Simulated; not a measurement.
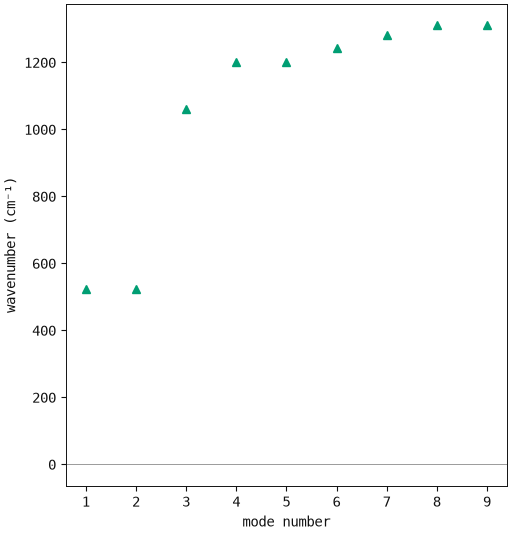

The picture above shows the zone-centre optical phonon frequencies (the three acoustic modes are left out) for C, space group P6_3/mmc (No. 194).

Structure:
```
CELL_PARAMETERS angstrom
2.49882 0.00000 0.00000
-1.24941 2.16404 0.00000
0.00000 0.00000 4.16087
ATOMIC_POSITIONS crystal
C 0.33333 0.66667 0.00030
C 0.66667 0.33333 0.50030
C 0.33333 0.66667 0.37470
C 0.66667 0.33333 0.87470
```

Calculation: perturbation theory at the zone centre of a relaxed insulator, optical modes (intensities summed over a level), dielectric tensors and Born charges, a negative frequency is imaginary, spin-unpolarised plane waves. Level: PBEsol.

```json
{"setting": "periodic directions", "value": "3"}
{"setting": "potentials", "value": "PAW"}
{"setting": "wave cutoff", "value": "420 eV"}
{"setting": "k mesh", "value": "9×9×6"}
```

What do the frequencies say about stability?

Answer. No frequency is imaginary, so the structure is stable to these displacements (zone-boundary modes weren't tested here).

Where does the highest mode lie?

Answer. The highest mode lies at 1310.5 cm⁻¹.

List the optical modes with their degeneracies.

Answer. 523.0 (×2), 1061.3, 1200.1 (×2), 1242.2, 1280.7, 1310.5 (×2) cm⁻¹.

Limits of the calculation: response not fully shown to be converged on the k mesh.

The PBEsol phonon run behind this needed 22 s (wall time) on 4 threads of Arm Neoverse N1, with a peak memory of 0.48 GiB. Launch command: `dft run input.yaml --threads 4 --pin off --max-ram 7372MiB --backend cpu --events-out ev --progress --plain --runs-dir out`. The host was shared with other jobs. The program was a development build.
